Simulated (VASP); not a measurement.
# Geometry relaxation, with input and output: GePt (part 2 of 3)

Continued. System: GePt (Fm-3m, 2 atoms in the cell). Method: Kohn-Sham DFT of a periodic cell, PBE, VASP PAW PBE potentials, recommended, no spin polarisation (VASP 6.6.1); cutoff 520 eV, 7×7×7 k-mesh, Gaussian smearing of 0.15 eV. The structure was made by a generator; it need not be a known phase.

Geometry of the input (Å; fractional positions):
```
0.0000  2.7257  2.7257
2.7257  0.0000  2.7257
2.7257  2.7257  0.0000
Ge 0.5000  0.5000  0.5000
Pt 0.0000  0.0000  0.0000
```

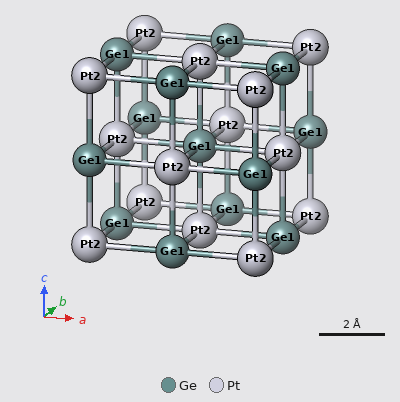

Fig. 1: The structure as given in the input (ball-and-stick view of the cell 4 times as large as that of the calculation, set on its symmetry axes, seen slightly off an axis; atoms are numbered from 1 in the order of the input).

**Parts of OUTCAR, continued**
```
 Following reciprocal coordinates:
            Coordinates               Weight
  0.000000  0.000000  0.000000      1.000000
  0.142857  0.000000  0.000000      8.000000
  0.285714  0.000000  0.000000      8.000000
  0.428571  0.000000  0.000000      8.000000
  0.142857  0.142857  0.000000      6.000000
  0.285714  0.142857  0.000000     24.000000
  0.428571  0.142857  0.000000     24.000000
 -0.428571  0.142857  0.000000     24.000000
 -0.285714  0.142857  0.000000     24.000000
 -0.142857  0.142857  0.000000     12.000000
  0.285714  0.285714  0.000000      6.000000
  0.428571  0.285714  0.000000     24.000000
 -0.428571  0.285714  0.000000     24.000000
 -0.285714  0.285714  0.000000     12.000000
  0.428571  0.428571  0.000000      6.000000
 -0.428571  0.428571  0.000000     12.000000
  0.428571  0.285714  0.142857     24.000000
 -0.428571  0.285714  0.142857     48.000000
 -0.428571  0.428571  0.142857     24.000000
 -0.285714  0.428571  0.142857     24.000000
   k-points           NKPTS =     20   k-points in BZ     NKDIM =     20   number of bands    NBANDS=     16
   number of dos      NEDOS =    301   number of ions     NIONS =      2
   total plane-waves  NPLWV =  13824
   dimension x,y,z NGX =    24 NGY =   24 NGZ =   24
   dimension x,y,z NGXF=    48 NGYF=   48 NGZF=   48
   ions per type =               1   1
   NGX,Y,Z   is equivalent  to a cutoff of  10.35, 10.35, 10.35 a.u.
   NGXF,Y,Z  is equivalent  to a cutoff of  20.70, 20.70, 20.70 a.u.
 SYSTEM =  GePt
   PREC   = normal    normal or accurate (medium, high low for compatibility)
   ISTART =      0    job   : 0-new  1-cont  2-samecut
   ICHARG =      2    charge: 1-file 2-atom 10-const
   ISPIN  =      1    spin polarized calculation?
   LNONCOLLINEAR =      F non collinear calculations
   LSORBIT =      F    spin-orbit coupling
   LASPH  =      T    aspherical Exc in radial PAW
   ENCUT  =  520.0 eV  38.22 Ry    6.18 a.u.   7.17  7.17  7.17*2*pi/ulx,y,z
   NELM   =     60;   NELMIN=  2; NELMDL= -5     # of ELM steps
   EDIFF  = 0.1E-03   stopping-criterion for ELM
   LREAL  =      F    real-space projection
   EDIFFG = -.8E-01   stopping-criterion for IOM
   NSW    =     24    number of steps for IOM
   IBRION =      2    ionic relax: 0-MD 1-quasi-New 2-CG
   NFREE  =      1    steps in history (QN), initial steepest desc. (CG)
   ISIF   =      3    stress and relaxation
   ISYM   =      2    0-nonsym 1-usesym 2-fastsym
   POTIM  = 0.5000    time-step for ionic-motion
   TEBEG  =    0.0;   TEEND  =   0.0 temperature during run
   PSTRESS=    0.0 pullay stress
   NELECT =      24.0000    total number of electrons
   NUPDOWN=      -1.0000    fix difference up-down
   EMIN   =  10.00;   EMAX   =-10.00  energy-range for DOS
   EFERMI =   0.00;   METHOD = LEGACY
   ISMEAR =     0;   SIGMA  =   0.15  broadening in eV -4-tet -1-fermi 0-gaus
   EFERMI_NEDOS =   21; number of points for ismear=-14 and -15
   IALGO  =     68    algorithm
   IMIX   =      4    mixing-type and parameters
     AMIX     =   0.40;   BMIX     =  1.00
     AMIX_MAG =   1.60;   BMIX_MAG =  1.00
  volume/ion in A,a.u.               =      20.25       136.65
  Fermi-wavevector in a.u.,A,eV,Ry     =   1.375082  2.598527 25.726565  1.890849
  Thomas-Fermi vector in A             =   2.500450
   LORBIT       =      0    0 simple, 1 ext, 2 COOP (PROOUT), +10 PAW based schemes
   GGA     = PE    functional components
   LHFCALC =     F    Hartree Fock is set to
   AEXX    =    0.0000 exact exchange contribution
   IVDW    =     0    specifies the selected vdW correction
   LEPSILON=     F    determine dielectric tensor
   LRPA    =     F    only Hartree local field effects (RPA)
 conjugate gradient relaxation of ions
 non-spin polarized calculation
 RMM-DIIS sequential band-by-band and
 Gauss-broadening in eV      SIGMA  =   0.15
  energy-cutoff  :      520.00
  volume of cell :       40.50
 maximum number of plane-waves:      1102
   NGX = 15   NGY = 15   NGZ = 15

--------------------------------------- Ionic step        1  -------------------------------------------

 number of electron      24.0000028 magnetization

 Free energy of the ion-electron system (eV)
  ---------------------------------------------------
  ext. energy  EPLUGINS =         0.00000000
  ---------------------------------------------------
  free energy    TOTEN  =       -10.79519626 eV

  energy without entropy =      -10.78160853  energy(sigma->0) =      -10.78840240

------------------------ aborting loop because EDIFF is reached ----------------------------------------

  FORCE on cell =-STRESS in cart. coord.  units (eV):
  Direction    XX          YY          ZZ          XY          YZ          ZX
  --------------------------------------------------------------------------------------
  -------------------------------------------------------------------------------------
  Total       -3.4273030     -3.4273030     -3.4273030     -0.0000000     -0.0000000      0.0000000
  in kB     -135.5853267   -135.5853267   -135.5853267     -0.0000000     -0.0000000      0.0000000
  external PRESSURE =    -135.5853267 kB  Pullay stress =       0.0000000 kB

 VOLUME and BASIS-vectors are now :
 -----------------------------------------------------------------------------
  energy-cutoff  :      520.00
  volume of cell :       40.50
      direct lattice vectors                 reciprocal lattice vectors
     0.000000000  2.725671190  2.725671190    -0.183441055  0.183441055  0.183441055
     2.725671190  0.000000000  2.725671190     0.183441055 -0.183441055  0.183441055
     2.725671190  2.725671190  0.000000000     0.183441055  0.183441055 -0.183441055

 POSITION                                       TOTAL-FORCE (eV/Angst)
 -----------------------------------------------------------------------------------
      2.72567      2.72567      2.72567         0.000000     -0.000000     -0.000000
      0.00000      0.00000      0.00000         0.000000      0.000000      0.000000
 -----------------------------------------------------------------------------------
    total drift:                                0.000000     -0.000000      0.000000

  FREE ENERGIE OF THE ION-ELECTRON SYSTEM (eV)
  ---------------------------------------------------
  free  energy   TOTEN  =       -10.7951962573 eV

  energy  without entropy=      -10.7816085348  energy(sigma->0) =      -10.78840240

--------------------------------------- Ionic step        2  -------------------------------------------

 number of electron      24.0000005 magnetization

------------------------ aborting loop because EDIFF is reached ----------------------------------------

  FORCE on cell =-STRESS in cart. coord.  units (eV):
  Direction    XX          YY          ZZ          XY          YZ          ZX
  --------------------------------------------------------------------------------------
  -------------------------------------------------------------------------------------
  Total        4.3758667      4.3758667      4.3758667     -0.0000000     -0.0000000     -0.0000000
  in kB      224.2585672    224.2585672    224.2585672     -0.0000000     -0.0000000     -0.0000000
  external PRESSURE =     224.2585672 kB  Pullay stress =       0.0000000 kB

 VOLUME and BASIS-vectors are now :
 -----------------------------------------------------------------------------
  energy-cutoff  :      520.00
  volume of cell :       31.26
      direct lattice vectors                 reciprocal lattice vectors
    -0.000000000  2.500336966  2.500336966    -0.199973046  0.199973046  0.199973046
     2.500336966 -0.000000000  2.500336966     0.199973046 -0.199973046  0.199973046
     2.500336966  2.500336966 -0.000000000     0.199973046  0.199973046 -0.199973046

 POSITION                                       TOTAL-FORCE (eV/Angst)
 -----------------------------------------------------------------------------------
      2.50034      2.50034      2.50034        -0.000000     -0.000000     -0.000000
     -0.00000      0.00000      0.00000         0.000000      0.000000      0.000000
 -----------------------------------------------------------------------------------
    total drift:                                0.000000     -0.000000      0.000000

  FREE ENERGIE OF THE ION-ELECTRON SYSTEM (eV)
  ---------------------------------------------------
  free  energy   TOTEN  =       -10.7765669799 eV

  energy  without entropy=      -10.7689564471  energy(sigma->0) =      -10.77276171

--------------------------------------- Ionic step        3  -------------------------------------------

 number of electron      23.9999987 magnetization

------------------------ aborting loop because EDIFF is reached ----------------------------------------

  FORCE on cell =-STRESS in cart. coord.  units (eV):
  Direction    XX          YY          ZZ          XY          YZ          ZX
  --------------------------------------------------------------------------------------
  -------------------------------------------------------------------------------------
  Total       -0.2469362     -0.2469362     -0.2469362     -0.0000000     -0.0000000      0.0000000
  in kB      -11.1334525    -11.1334525    -11.1334525     -0.0000000     -0.0000000      0.0000000
  external PRESSURE =     -11.1334525 kB  Pullay stress =       0.0000000 kB

 VOLUME and BASIS-vectors are now :
 -----------------------------------------------------------------------------
  energy-cutoff  :      520.00
  volume of cell :       35.54
      direct lattice vectors                 reciprocal lattice vectors
    -0.000000000  2.609427155  2.609427155    -0.191612937  0.191612937  0.191612937
     2.609427155 -0.000000000  2.609427155     0.191612937 -0.191612937  0.191612937
     2.609427155  2.609427155 -0.000000000     0.191612937  0.191612937 -0.191612937

 POSITION                                       TOTAL-FORCE (eV/Angst)
 -----------------------------------------------------------------------------------
      2.60943      2.60943      2.60943        -0.000000      0.000000      0.000000
     -0.00000      0.00000      0.00000         0.000000     -0.000000     -0.000000
 -----------------------------------------------------------------------------------
    total drift:                                0.000000     -0.000000      0.000000

  FREE ENERGIE OF THE ION-ELECTRON SYSTEM (eV)
  ---------------------------------------------------
  free  energy   TOTEN  =       -11.0267229125 eV

  energy  without entropy=      -11.0163195954  energy(sigma->0) =      -11.02152125

--------------------------------------- Ionic step        4  -------------------------------------------

 number of electron      23.9999989 magnetization

------------------------ aborting loop because EDIFF is reached ----------------------------------------

  FORCE on cell =-STRESS in cart. coord.  units (eV):
  Direction    XX          YY          ZZ          XY          YZ          ZX
  --------------------------------------------------------------------------------------
  -------------------------------------------------------------------------------------
  Total       -0.2946555     -0.2946555     -0.2946555     -0.0000000     -0.0000000      0.0000000
  in kB      -13.3743435    -13.3743435    -13.3743435     -0.0000000     -0.0000000      0.0000000
  external PRESSURE =     -13.3743435 kB  Pullay stress =       0.0000000 kB

 VOLUME and BASIS-vectors are now :
 -----------------------------------------------------------------------------
  energy-cutoff  :      520.00
  volume of cell :       35.30
      direct lattice vectors                 reciprocal lattice vectors
    -0.000000000  2.603599885  2.603599885    -0.192041797  0.192041797  0.192041797
     2.603599885 -0.000000000  2.603599885     0.192041797 -0.192041797  0.192041797
     2.603599885  2.603599885 -0.000000000     0.192041797  0.192041797 -0.192041797

 POSITION                                       TOTAL-FORCE (eV/Angst)
 -----------------------------------------------------------------------------------
      2.60360      2.60360      2.60360         0.000000      0.000000      0.000000
     -0.00000      0.00000      0.00000        -0.000000     -0.000000     -0.000000
 -----------------------------------------------------------------------------------
    total drift:                                0.000000     -0.000000      0.000000

  FREE ENERGIE OF THE ION-ELECTRON SYSTEM (eV)
  ---------------------------------------------------
  free  energy   TOTEN  =       -11.0272045202 eV

  energy  without entropy=      -11.0171316852  energy(sigma->0) =      -11.02216810

--------------------------------------- Ionic step        5  -------------------------------------------

 number of electron      24.0000010 magnetization

------------------------ aborting loop because EDIFF is reached ----------------------------------------

  FORCE on cell =-STRESS in cart. coord.  units (eV):
  Direction    XX          YY          ZZ          XY          YZ          ZX
  --------------------------------------------------------------------------------------
  -------------------------------------------------------------------------------------
  Total        1.5123992      1.5123992      1.5123992      0.0000000     -0.0000000      0.0000000
  in kB       72.8989279     72.8989279     72.8989279      0.0000000     -0.0000000      0.0000000
  external PRESSURE =      72.8989279 kB  Pullay stress =       0.0000000 kB

 VOLUME and BASIS-vectors are now :
```

Run time: the PBE cell relaxation behind this (2 atoms in its input) took 34 s (wall time) on 2 MPI ranks of Intel Xeon Platinum 8488C (Sapphire Rapids). Command: `mpirun -np 2 vasp_std > vasp.out`. The host was shared with other jobs, which can slow a run.
